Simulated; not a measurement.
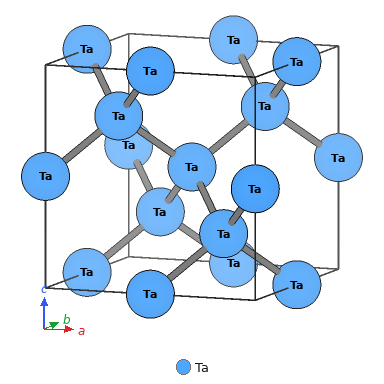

System: Ta, space group Fd-3m (No. 227). The picture shows the conventional cell.

Starting cell:
```
CELL_PARAMETERS angstrom
0.00000 3.05295 3.05295
3.05295 0.00000 3.05295
3.05295 3.05295 0.00000
ATOMIC_POSITIONS crystal
Ta 0.12500 0.12500 0.12500
Ta 0.87500 0.87500 0.87500
```

Computed with an electronic-structure code: plane-wave DFT, scalar-relativistic PAW made under PBE with cores redone for the functional, no dispersion; the given relaxed cell is scaled uniformly, energy at zero smearing counts from the unscaled cell, pressure at the given Fermi-Dirac smearing is positive in compression. Level: PBE, no spin polarisation.

- wave cutoff: 420 eV
- smearing width: 0.1 eV
- k mesh: 10×10×10

V(given) is 28.46 Å³/atom.

What does the calculation give for the energy change per atom and pressure against V/V(given)? The V/V(given) takes the values 0.88, 0.92, 0.96, 1.00, 1.04, 1.08, 1.12.

A third-order Birch–Murnaghan fit gives V0 = 28.42 Å³/atom, B0 = 70.1 GPa and B′ = 3.3. The energy change per atom is 105 meV at V/V(given) 0.88 and 78 meV at 1.12; the lowest computed point is at V/V(given) 1.00 (0 meV), in a single well. The pressure falls from 10.96 GPa at V/V(given) 0.88 to −6.46 GPa at 1.12, and changes sign near 1.00.

```json
{"V/V(given)": "0.88", "energy change per atom (meV)": "105", "pressure (GPa)": "10.96"}
{"V/V(given)": "0.92", "energy change per atom (meV)": "43", "pressure (GPa)": "6.65"}
{"V/V(given)": "0.96", "energy change per atom (meV)": "10", "pressure (GPa)": "3.05"}
{"V/V(given)": "1.00", "energy change per atom (meV)": "0", "pressure (GPa)": "0.02"}
{"V/V(given)": "1.04", "energy change per atom (meV)": "10", "pressure (GPa)": "-2.52"}
{"V/V(given)": "1.08", "energy change per atom (meV)": "37", "pressure (GPa)": "-4.66"}
{"V/V(given)": "1.12", "energy change per atom (meV)": "78", "pressure (GPa)": "-6.46"}
```

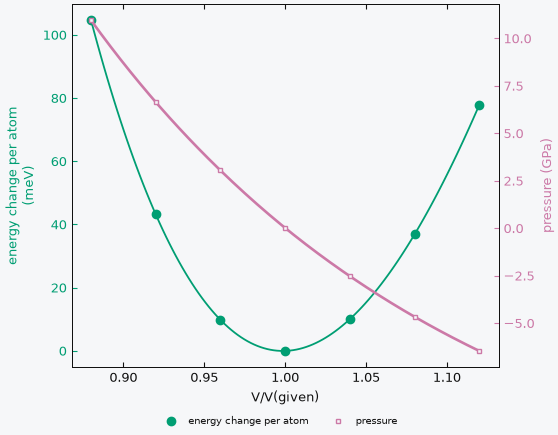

Run times: 7 timed runs behind this (PBE equation of state; inputs of 2 atoms) took 3.3 to 4.8 s of wall time each (median 3.9 s), on one thread of Intel Xeon Platinum 8259CL (Skylake/Cascade Lake). Launch command: `dft run input.yaml --threads 1 --pin off --max-ram 3584MiB --backend cpu --events-out ev --progress --plain --runs-dir out`. The hosts were shared, so the times are rough. The program was a development build.
